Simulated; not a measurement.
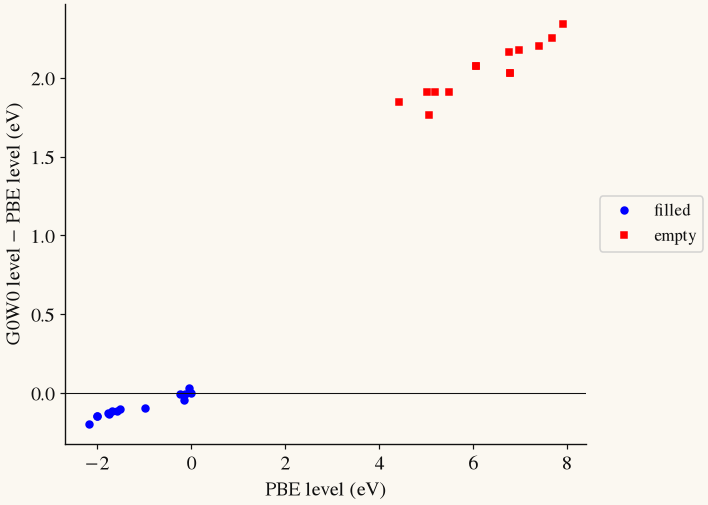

Change of each level from PBE to G0W0 against its PBE energy, both sets counted from their own valence top.

System: fluorite-type PbF₂, space group Fm-3m (No. 225), 3 atoms in the primitive cell, relaxed with r2SCAN; cubic a = 5.921 Å. Starting point: PBE, built-in PAW set, no spin polarisation, no spin-orbit coupling, 4×4×4 k mesh, 420 eV cutoff, fixed occupations. Many-body step: G0W0 with empty bands 154, screening cutoff 120 eV and frequency treatment contour deformation.

### What does G0W0 do to the gap?

Over the k points that were corrected, the smallest gap goes from 4.42 eV in PBE (W to X) to 6.27 eV in G0W0 (W to X), a change of +1.85 eV (+42 %).

### What are the quasiparticle weights at the band edges?

The quasiparticle weight (renormalisation factor) lies between 0.72 and 0.84 for the top filled and first empty levels.

### Is the correction a rigid shift of the empty levels?

Counted from the valence top, the lowest empty level moves by +1.85 eV at X, +1.92 eV at L and +2.08 eV at W; over the 7 points that were corrected the shifts run from +1.76 to +2.08 eV: a spread of 0.32 eV on a mean of 1.92 eV, so one scissor shift describes this level only roughly. Only two empty levels a point were corrected, so a higher one could drop under them. The top filled level also moves against the valence top, by −0.14 eV at Γ.

| k point | PBE direct gap (eV) | G0W0 direct gap (eV) |
| --- | --- | --- |
| X | 4.57 | 6.46 |
| L | 5.06 | 6.95 |
| W | 6.07 | 8.14 |

The k mesh is coarse (spacing up to 0.46 Å⁻¹), so the values aren't converged. Spin-orbit coupling is left out, which matters for Pb. The cell was built by a generator and needn't be a form met in nature. Bands, cutoffs and mesh are finite, so these values aren't at the basis limit.

The run behind this (3 atoms in its input) took 15 s on 2 threads of Arm Neoverse V1, with a peak memory of 0.35 GiB. The command was `dft run input.yaml --threads 2 --pin off --max-ram 2211MiB --backend cpu --events-out ev --progress --plain --runs-dir out`. The host was shared, so the time is rough. The program was a development build.
